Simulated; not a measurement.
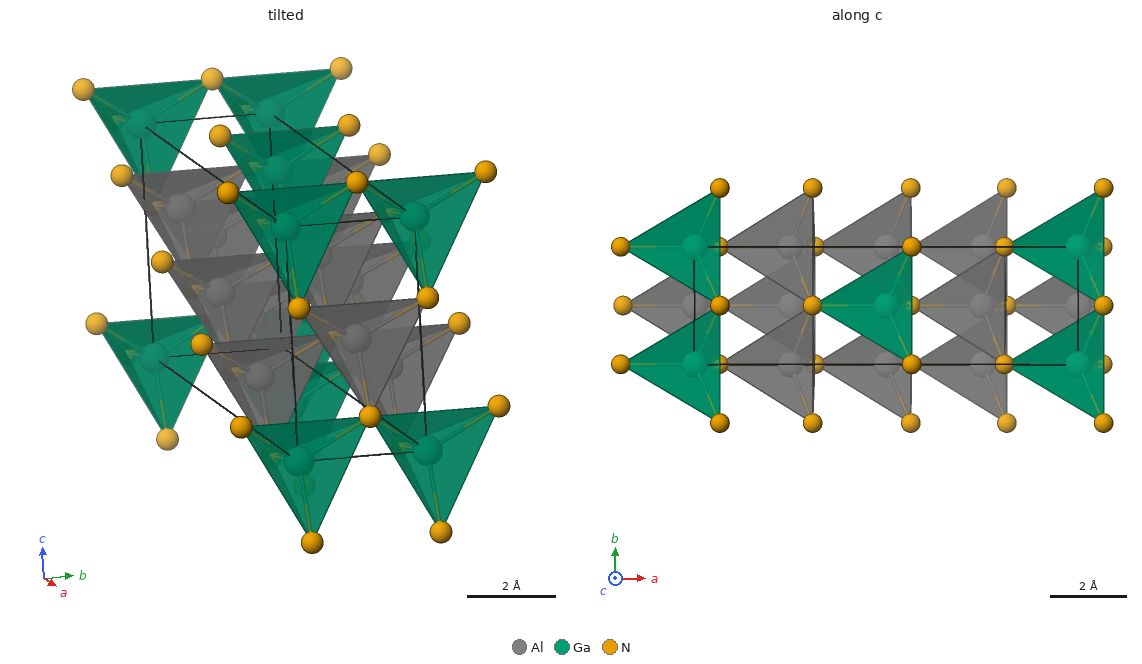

Structure drawing (polyhedral), viewed slightly off an axis and along the c axis. The conventional unit cell is outlined; an atom on or near a face, edge or corner is repeated at each equivalent position. Some neighbours outside the box are added.

Al$_{3}$GaN$_{4}$, space group Cm (No. 8), a = 10.32 Å, b = 3.11 Å, c = 5.39 Å, α = 90.00°, β = 100.07°, γ = 90.00°.

The calculation used an electronic-structure code, DFT, r2SCAN, plane waves, PAW, with an energy cutoff of 500 eV, k-points about 0.30 Å⁻¹ apart, no spin polarisation.

Does it come out as a metal, or with a gap?

Answer. An insulator at this level, with a gap of 3.83 eV, indirect; the smallest direct gap is 3.97 eV.

State the electronic part of the dielectric constant.

Answer. ε∞ averages 4.5.

It goes back to a structure type filled with these elements by a generator (whether the compound takes this form wasn't checked). Earlier steps of the study, as a rule a relaxation of our own, may have changed the cell and positions, so they can lie some per cent off the listed ones. A calculation with the program used it as input.

Cost: the run behind this (8 atoms in its input) took 3.9 min (wall time) on 4 threads of Arm Neoverse V1, with a peak memory of 2.7 GiB. Launch command: `dft run input.yaml --threads 4 --pin off --max-ram 6451MiB --backend cpu --events-out ev --progress --plain --runs-dir out`. The host was shared, and the program was a development build.
